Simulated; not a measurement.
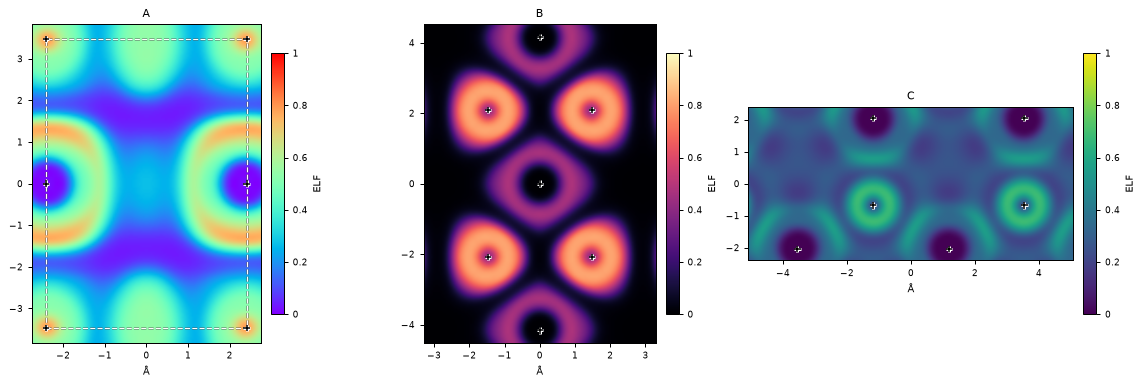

The ELF of 3 systems, each on a plane through atoms (crosses mark nuclei in the plane).

Computed with DFT, r2SCAN+rVV10, plane waves, PAW.

System 1: HgTe, the (100) plane of the conventional cell. Space group P6₃/mmc; started from the h-MgO (five-fold) prototype, which need not be the ambient phase.

System 2: PbF2, the (011) plane of the conventional cell. Space group Fm-3m; a cell that goes back to a database of computed crystals (as listed there, or changed since), not necessarily the ambient phase; started from the PbI2-166 prototype, which need not be the ambient phase.

```yaml
crystal:
  lattice:
    - [4.16595, -2.40521, 3.40240]
    - [0.00000, 4.81042, 3.40240]
    - [-4.16595, -2.40521, 3.40240]
  atoms:
    - { symbol: Pb, position: [0.00000, 0.00000, 0.00000] }
    - { symbol: Pb, position: [0.50000, 0.00000, 0.50000] }
    - { symbol: Pb, position: [0.00000, 0.50000, 0.50000] }
    - { symbol: Pb, position: [0.50000, 0.50000, 0.00000] }
    - { symbol: F, position: [0.25000, 0.25000, 0.75000] }
    - { symbol: F, position: [0.75000, 0.25000, 0.25000] }
    - { symbol: F, position: [0.25000, 0.75000, 0.25000] }
    - { symbol: F, position: [0.75000, 0.75000, 0.75000] }
    - { symbol: F, position: [0.25000, 0.25000, 0.25000] }
    - { symbol: F, position: [0.75000, 0.25000, 0.75000] }
    - { symbol: F, position: [0.25000, 0.75000, 0.75000] }
    - { symbol: F, position: [0.75000, 0.75000, 0.25000] }
```

System 3: Sb2Os, the (001) plane of the conventional cell. Space group P6₃/mmc; a cell that goes back to a database of computed crystals (as listed there, or changed since), not necessarily the ambient phase; started from the Cs2Pt-194 prototype, which need not be the ambient phase; computed without spin polarisation.

```
CELL_PARAMETERS angstrom
4.72919 0.00000 0.00000
-2.36459 4.09560 0.00000
0.00000 0.00000 6.23096
ATOMIC_POSITIONS crystal
Sb 0.66667 0.33333 0.25000
Sb 0.33333 0.66667 0.75000
Sb 0.00000 0.00000 0.00000
Sb 0.00000 0.00000 0.50000
Os 0.66667 0.33333 0.75000
Os 0.33333 0.66667 0.25000
```

Which map belongs to which system?

Panel A is system 1, HgTe: the plane holds Hg and Te. Panel B is system 2, PbF2: the plane holds Pb and F. Pb–F (2.55 Å): the ELF is about 0.10 at the midpoint: no localised pair shows between them. Panel C is system 3, Sb2Os: the plane holds Sb and Os. Sb–Os (2.73 Å): the ELF reaches about 0.55 near the midpoint.

Wall times: r2SCAN+rVV10 relaxation (3 atoms), 13 s on 2 threads of Intel Xeon 6975P-C (Granite Rapids); r2SCAN+rVV10 single point (2 runs, 4 to 6 atoms), 50 to 64 s each on 2 threads of Intel Xeon at 2.5 GHz (Skylake/Cascade Lake). Launch command: `dft run input.yaml --threads 2 --pin off --max-ram 2211MiB --backend cpu --events-out ev --progress --plain --runs-dir out`. The times give a sense of scale, and aren't a controlled comparison. The hosts were shared, and the program was a development build.
